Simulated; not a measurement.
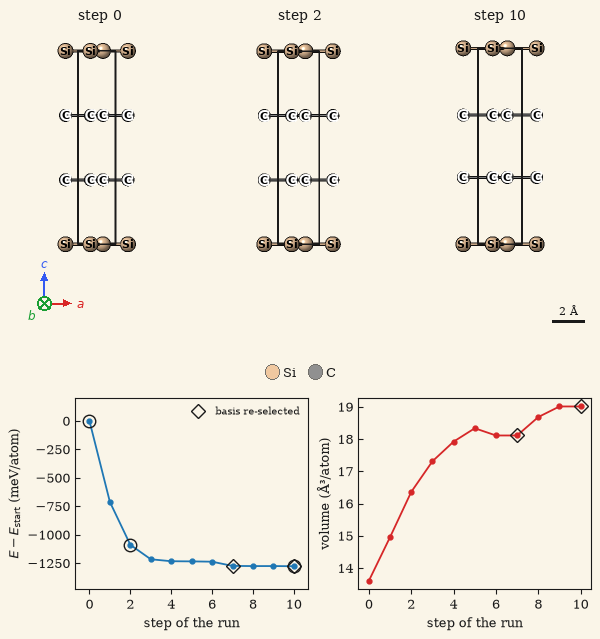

Frames of a relaxation of a crystal of SiC2 (a generated structure, set up in P6/mmm) (coarse preliminary run), marked on the history of the run. The picture is a ball-and-stick view of the cell of the calculation, seen along the b axis.

The calculation used DFT PBE, scalar-relativistic, plane waves, PAW.

Input
```yaml
crystal:
  lattice:
    - [2.76287389, 0.0, 0.0]
    - [-1.38143694, 2.39271897, 0.0]
    - [0.0, 0.0, 12.35081749]
  atoms:
    - { symbol: Si, position: [0.33333333, 0.66666667, 0.0] }
    - { symbol: Si, position: [0.66666667, 0.33333333, 0.0] }
    - { symbol: C, position: [0.33333333, 0.66666667, 0.66666667] }
    - { symbol: C, position: [0.33333333, 0.66666667, 0.33333333] }
    - { symbol: C, position: [0.66666667, 0.33333333, 0.66666667] }
    - { symbol: C, position: [0.66666667, 0.33333333, 0.33333333] }
basis:
  ecutwfc: 420
kpoints:
  mp_grid: { grid: [6, 6, 2] }
hamiltonian:
  xc: pbe
scf:
  occupations: { method: gaussian, width: 0.1 }
  lower_state_search: "off"
output:
  forces: true
  stress: true
  eigenvalues: true
relax:
  adjacent_minimum: "off"
  f_tol: 0.04
  max_steps: 70
  cell: { stress_tol: 0.4 }
```

Run as
```bash
dft run input.yaml --threads 1 --pin off --max-ram 2560MiB --backend cpu --events-out ev --progress --plain --runs-dir out
```

What happens along the run?

Answer. The largest moves relative to the cell, 0.097 Å, are those of C3, C4, C5 and C6. C3 goes along −c. Si stays in place. The drawn cell changes as follows: a = b 2.763 → 3.244 Å (+17.4 %), c 12.351 → 12.517 Å (+1.3 %); the volume changes by +39.7 %. Some distances before and after: Si1–Si1 2.763 → 3.244 Å, Si1–Si2 1.595 → 1.873 Å, C3–C5 1.595 → 1.873 Å. The space group stays P6/mmm (No. 191). The energy falls by 1276 meV per atom in 8 accepted moves (10 points after the start). The largest force component goes from 0.017 to 0.0018 eV/Å. Pressure: 73.58 GPa at the start and −0.03 GPa at the end. The SCF was repeated twice at an unchanged geometry on a basis and grid sized afresh for the cell, which shifted the energy by 37.0 meV per atom at most. The run took 11 s on 1 thread of Intel(R) Xeon(R) 6975P-C (Granite Rapids) (shared host), peak memory 0.39 GiB. Energy changes below include the shifts from bases selected anew. From step 0 to 2: volume +20.2 %, energy −1088 meV per atom. From step 2 to 10: C atoms move most (0.10 Å), volume +16.2 %, energy −188 meV per atom.

Limits of the set-up: the k-point mesh may be coarse for a cell with partly filled bands.
